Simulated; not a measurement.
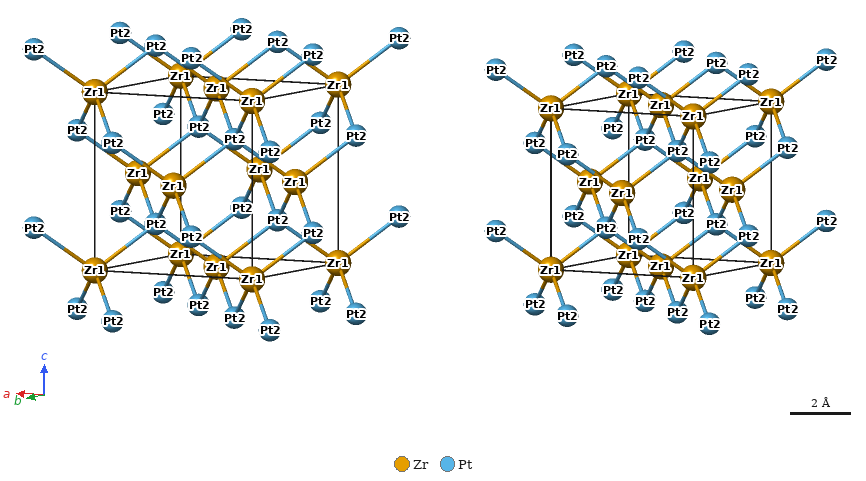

Two geometries of crystalline ZrPt (built on the zinc blende_216 type) (coarse preliminary run), drawn at one scale. One is the start of a relaxation, the other its converged end. A ball-and-stick model of the conventional cell (4 times the calculation's cell), seen from a free direction. Lengths and directions refer to the drawn axes.

Level of theory: DFT PBE, scalar-relativistic, plane waves, PAW. Set-up: plane-wave cutoff 420 eV; k-point mesh 6 × 6 × 6; occupations gaussian; smearing width 0.1 eV; no spin polarisation; cell and atoms relaxed; force threshold 0.04 eV/Å; at most 70 steps.

Which geometry has the lower energy?

The left one is the relaxed one. Case: zinc blende type (F-43m, No. 216). No atom moves by more than 0.005 Å relative to the cell. Cell: a = b = c 5.450 → 6.024 Å (+10.5 %). Volume +35.0 %. Among the contacts that change: Zr1–Pt2 2.360 → 2.608 Å. The space group stays F-43m (No. 216). The energy falls by 935 meV per atom in 4 accepted moves (6 points after the start). All forces vanish by symmetry, so only the cell relaxes. Pressure: 54.81 GPa at the start and 0.03 GPa at the end. At 2 points the geometry stayed and the basis and grid were re-selected for the new cell (energy shift of 6.6 meV per atom at most each time).

The PBE cell relaxation behind this (2 atoms in its input) took 9.8 s (wall time) on one thread of Intel Xeon 6975P-C (Granite Rapids), with a peak memory of 0.39 GiB. Launch command: `dft run input.yaml --threads 1 --pin off --max-ram 2560MiB --backend cpu --events-out ev --progress --plain --runs-dir out`. The host was shared with other jobs. The program was a development build.
